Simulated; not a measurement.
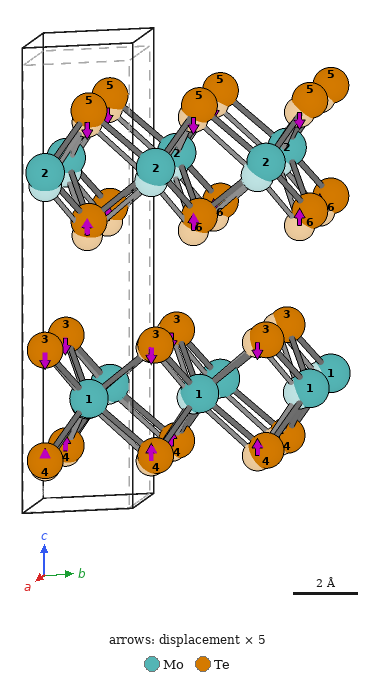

Crystalline Te2Mo (built on the 2H (MoS2) bulk type), drawn pale, and a changed version of it, drawn solid. The purple arrows show how the atoms are displaced (without the part that the change of the cell carries along), magnified 5 times. Besides, all lengths are scaled by +4.0 % (volume +12.5 %). Style: ball-and-stick. Shown: the cell of the calculation, repeated 2 × 3 × 1 with one cell outlined, slightly off an axis.

All numbers below come from DFT, PBE, plane waves, PAW. Settings: plane-wave cutoff 420 eV; k-point mesh 12 × 12 × 2; occupations fermi dirac; smearing width 0.02 eV; no spin polarisation.

How are the atoms displaced, and what does the calculation give?

The Te atoms are displaced by 0.11 Å relative to the cell: Te3 0.11 Å along −c. No relaxation follows. The energy rises by 20.6 meV per atom. The pressure goes from 1.9 to −2.2 GPa. The principal stresses (compression positive) are 1.1 GPa along c and −3.9 GPa across it. The largest forces, 0.15 eV/Å, act on Te3, Te4, Te5 and Te6; on Te6 it points along −c. The forces point straight back along the displacements (cosine −1.00). Near-neighbour distances before and after: Mo–Te 2.721 → 2.755 Å. The space group stays P6_3/mmc (No. 194).

Limits of the set-up: without a dispersion correction the spacing of layers or molecules that only dispersion holds together is unreliable.

Cost: of two timed runs behind this (PBE single point; inputs of 6 atoms), the shorter needed 7 s of wall time and the longer 7.5 s, on 2 threads of AMD EPYC 7R13 (Zen 3). Launch command: `dft run input.yaml --threads 2 --pin off --max-ram 29491MiB --backend cpu --events-out ev --progress --plain --runs-dir out`. The hosts were shared, so the times are rough. The program was a development build.
